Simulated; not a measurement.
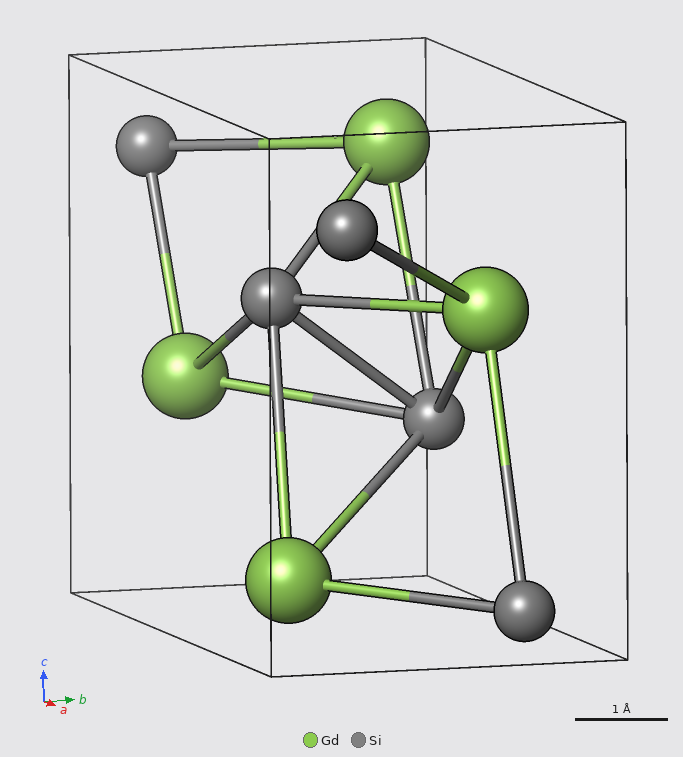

Ball-and-stick drawing of the structure, looking slightly off an axis. The simulation cell is drawn as a box.

```cif
data_structure
_symmetry_space_group_name_H-M 'P 1'
_symmetry_Int_Tables_number 1
_cell_length_a 8.0976
_cell_length_b 4.0132
_cell_length_c 5.8804
_cell_angle_alpha 89.091
_cell_angle_beta 90.770
_cell_angle_gamma 89.367
_cell_volume 191.05
loop_
_atom_site_label
_atom_site_type_symbol
_atom_site_fract_x
_atom_site_fract_y
_atom_site_fract_z
_atom_site_occupancy
Gd1 Gd 0.18198 0.22100 0.42460 1
Gd2 Gd 0.31700 0.71201 0.86542 1
Gd3 Gd 0.68051 0.22874 0.12227 1
Gd4 Gd 0.78838 0.72343 0.62623 1
Si1 Si 0.52380 0.27223 0.62070 1
Si2 Si 0.93743 0.74552 0.08881 1
Si3 Si 0.03136 0.19973 0.82901 1
Si4 Si 0.44463 0.77005 0.36845 1
```

All computed values are from DFT, PAW plane waves, PBE. Settings: plane-wave cutoff 420 eV, Brillouin-zone sampling on a 3×5×3 mesh, Fermi-Dirac smearing of 0.024 eV, collinear spins.

### Predict the magnetic state of this cell.

In the lowest state found: ferromagnetic (within this cell). Site moments: 4 Gd +7.0 μB. The net spin moment of the whole cell is 28.9 μB, including what lies between the atoms and on sites without an arrow.

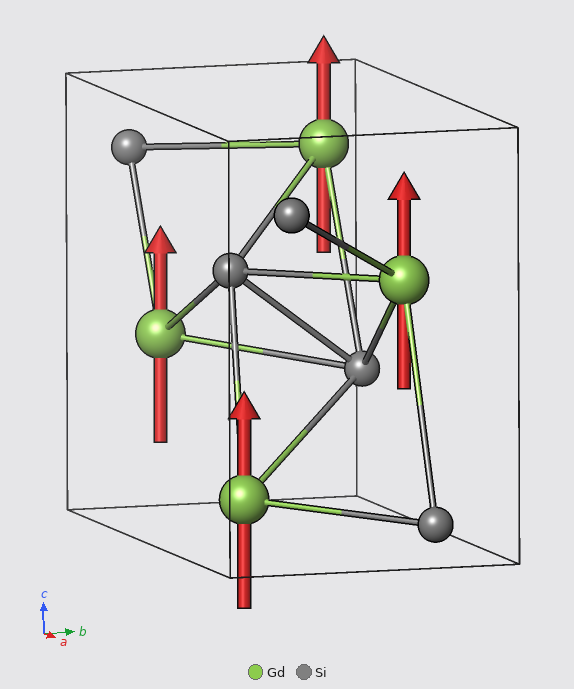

Arrows are the site magnetic moments above 0.25 μB (those induced on non-metal atoms are left out); longer means larger, and red and blue are up and down (without spin-orbit coupling the axis itself is arbitrary).

The picture shows a known structure type with the cell strained and the atoms shaken on purpose; the geometry isn't optimised. The program was used for an electronic-structure calculation on it.

At this level of theory the cell isn't at rest (force components up to 2.3 eV/Å), so its distances can differ from those at equilibrium, the more so the softer the solid, and its magnetic state may change on relaxation.

Cost: the run behind this (8 atoms in its input) took 1.8 min of wall time on one thread (processor not recorded). The program was a development build.
